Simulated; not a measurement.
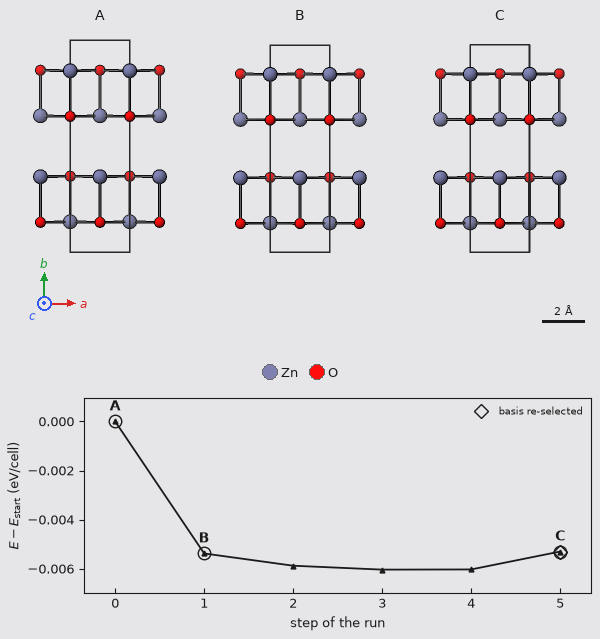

Frames of a relaxation of crystalline ZnO (built on the InSe-12 type type), marked on the history of the run. The picture is a ball-and-stick view of the conventional cell (2 times the calculation's cell), seen along the c axis. Lengths and directions refer to the drawn axes.

The calculation used DFT, r2SCAN+rVV10, plane waves, PAW.

Input file:
```yaml
crystal:
  lattice:
    - [5.8844569504, -1.4368229688, 0.2331606079]
    - [5.8844569504, 1.4368229688, 0.2331606079]
    - [-1.5494664285, 0.0, 2.4777676384]
  atoms:
    - { symbol: Zn, position: [0.1437090914, 0.1437090914, 1.0374060935] }
    - { symbol: Zn, position: [0.8562909086, 0.8562909086, -0.0374060935] }
    - { symbol: O, position: [0.3590309414, 0.3590309414, 0.4680745707] }
    - { symbol: O, position: [0.6409690586, 0.6409690586, 0.5319254293] }
kpoints:
  mp_grid: { grid: [10, 10, 10] }
hamiltonian:
  xc: r2scan
  dispersion: rvv10
scf:
  occupations: { method: fermi_dirac, width: 0.03 }
relax:
  f_tol: 0.01
  cell: {}
  max_steps: 120
```

Launched with:
```bash
dft run input.yaml --threads 2 --pin off --max-ram 2211MiB --backend cpu --events-out ev --progress --plain --runs-dir out
```

What happens along the run?

After 4 accepted moves (5 points after the start) the energy has fallen by 5.3 meV per cell of the calculation. The largest force component goes from 0.035 to under 0.0001 eV/Å. The pressure goes from −1.34 to 0.00 GPa. The SCF was repeated once at an unchanged geometry on a basis and grid sized afresh for the cell, which shifted the energy by 0.7 meV per cell of the calculation at most. The largest moves relative to the cell, 0.027 Å, are those of Zn1 and Zn2. Zn2 goes along +b. By element the largest moves are Zn 0.027 Å, O 0.017 Å. The volume changes by −2.5 %, with a 2.874 → 2.863 Å (−0.4 %), b 10.226 → 10.007 Å (−2.1 %), c 2.922 → 2.923 Å (0.0 %). The space group stays Cmcm (No. 63). The run took 3 min on 2 threads of Arm Neoverse N1, on a shared host, peak memory 0.68 GiB. Energy changes below include the shifts from bases selected anew. From step 0 to 1: Zn atoms move most (0.03 Å), volume −2.5 %, energy −5.4 meV per cell of the calculation. From step 1 to 5: energy +0.1 meV per cell of the calculation.
